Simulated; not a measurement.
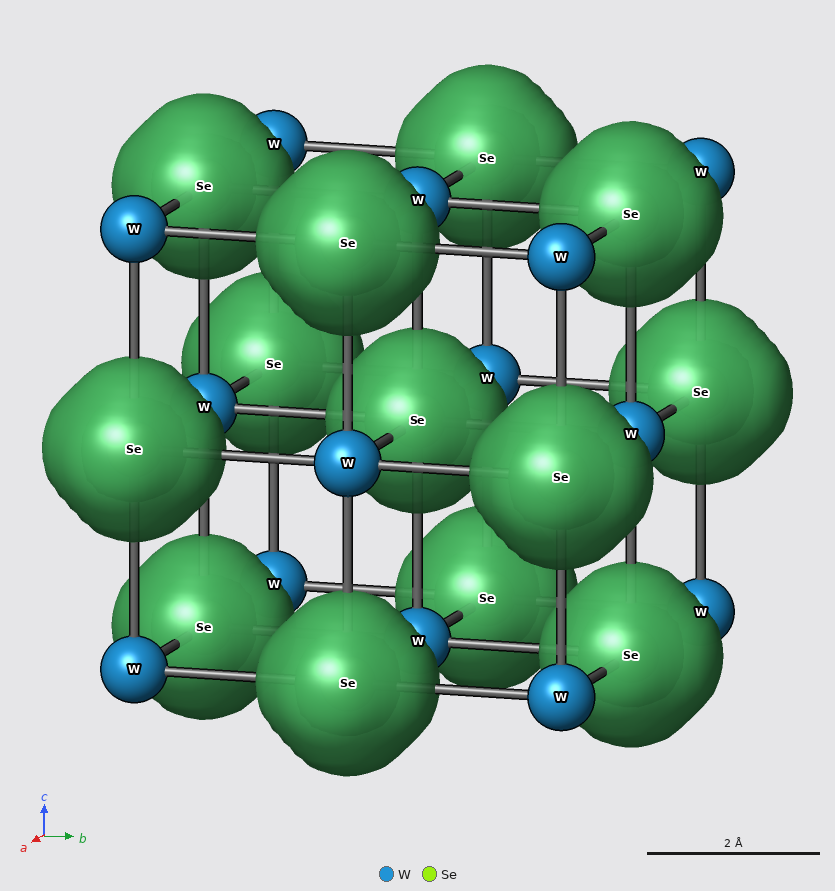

*WSe. Isosurface of the ELF at 0.7 (green), seen slightly off an axis. Only the valence region is drawn (cores and ρ < 0.01 e/Å³ removed). Sticks mark near contacts.*

Space group Fm-3m; started from the rock salt prototype, which need not be the ambient phase; computed pressure about 24 GPa in this cell; Hubbard U of 4 eV on W d only; spin-polarised.

Theory: DFT PBE+U, scalar-relativistic, plane waves, PAW.

In a PAW calculation such maps are meaningful between the atoms, not at the nuclei.

Input file:

```
crystal:
  lattice:
    - [0.0, 2.6155649628, 2.6155649628]
    - [2.6155649628, 0.0, 2.6155649628]
    - [2.6155649628, 2.6155649628, 0.0]
  atoms:
    - { symbol: W, position: [0.0, 0.0, 0.0], spin: 2.5 }
    - { symbol: Se, position: [0.5, 0.5, 0.5] }
basis:
  ecutwfc: 420
kpoints:
  mp_grid: { grid: [14, 14, 14] }
hamiltonian:
  xc: pbe
  hubbard: { sites: [{ species: W, l: d, u_eff: 4.0 }] }
scf:
  occupations: { method: gaussian, width: 0.05 }
output:
  forces: true
  stress: true
  eigenvalues: true
  populations: true
  write_density: true
  write_potential: true
  elf: true
  volumetric_format: npy
magnetization:
  spin_polarized: true
```

Command:

```sh
dft run input.yaml --threads 1 --pin off --max-ram 2560MiB --backend cpu --events-out ev --progress --plain --runs-dir out
```

Below, planes, directions and counts refer to the conventional cell (a = 5.23 Å, b = 5.23 Å, c = 5.23 Å, α = 90.00°, β = 90.00°, γ = 90.00°).

**Identify the bonds, lone pairs and shells in this picture.**

At this value the surface marks out four regions wrapped around Se (the valence shell of each), counted in one cell of 8 atoms. Regions shared between cells count once. Along the contacts the grid gives the following. W–Se (2.62 Å): the ELF is about 0.40 at the midpoint.

**Does the calculation make it a metal, or give it a gap?**

It has no gap at the Fermi level in this calculation; for some compounds with open d or f shells that is a failure of the functional, or of the magnetic order tried, and not a property.

Cost: the PBE+U single point behind this (2 atoms in its input) took 28 s (wall time) on one thread of Intel Xeon at 2.7 GHz, with a peak memory of 0.47 GiB. The host was shared, so the time is rough. The program was a development build.
